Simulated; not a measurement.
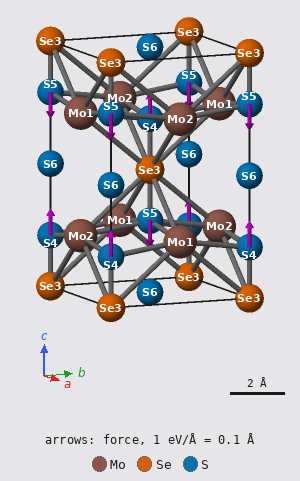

Starting geometry of a crystal of Mo₂SeS₃ (a generated structure, set up in I4/mmm) (coarse preliminary run) with the computed forces as purple arrows. A ball-and-stick model of the conventional cell (2 times the calculation's cell), seen slightly off an axis. Lengths and directions refer to the drawn axes.

All numbers below come from DFT PBE, scalar-relativistic, plane waves, PAW. Settings: plane-wave cutoff 420 eV; k-point mesh 4 × 4 × 4; occupations gaussian; smearing width 0.1 eV; collinear spin; cell and atoms relaxed; force threshold 0.04 eV/Å; at most 70 steps.

Question: Is this structure relaxed? If not, where do the atoms go?

Answer: It isn't relaxed: the largest force vector, on S atoms, is 10.15 eV/Å. The atoms end up moving mostly along the starting forces (cosine between the two patterns 1.00). The largest moves relative to the cell, 2.56 Å, are those of S4 and S5. S5 goes along −c. Mo and Se stay in place. Cell: a = b 5.602 → 3.693 Å (−34.1 %), c 9.201 → 22.627 Å (+145.9 %). Volume +6.9 %. Some distances before and after: Se3–S4 1.916 → 7.273 Å, Mo1–Se3 3.625 → 5.950 Å, S4–S6 2.684 → 4.040 Å, Se3–S6 3.961 → 2.612 Å. New bonds form: Mo1–Mo2 (3.96 → 2.61 Å), Se3–S6 (3.96 → 2.61 Å). Bonds break: Se3–S4 (1.92 → 7.27 Å), Se3–S5 (1.92 → 7.27 Å). Among the angles between lasting bonds that change: S4–Mo2–S4 164.4° → 97.6°, Mo1–S5–Mo1 164.4° → 97.6°, S4–Mo2–S5 91.1° → 115.7°. The space group stays I4/mmm (No. 139). Over 38 accepted moves (42 points after the start) the energy falls by 1925 meV per atom. The largest force component goes from 10 to 0.00036 eV/Å. The pressure goes from 5.88 to 0.12 GPa. At 4 points the geometry stayed and the basis and grid were re-selected for the new cell (energy shift of 103 meV per atom at most each time). The program noted that the starting moments weren't kept. The run took 22 min on 1 thread of Arm Neoverse N1, with other jobs on the host, peak memory 0.96 GiB.
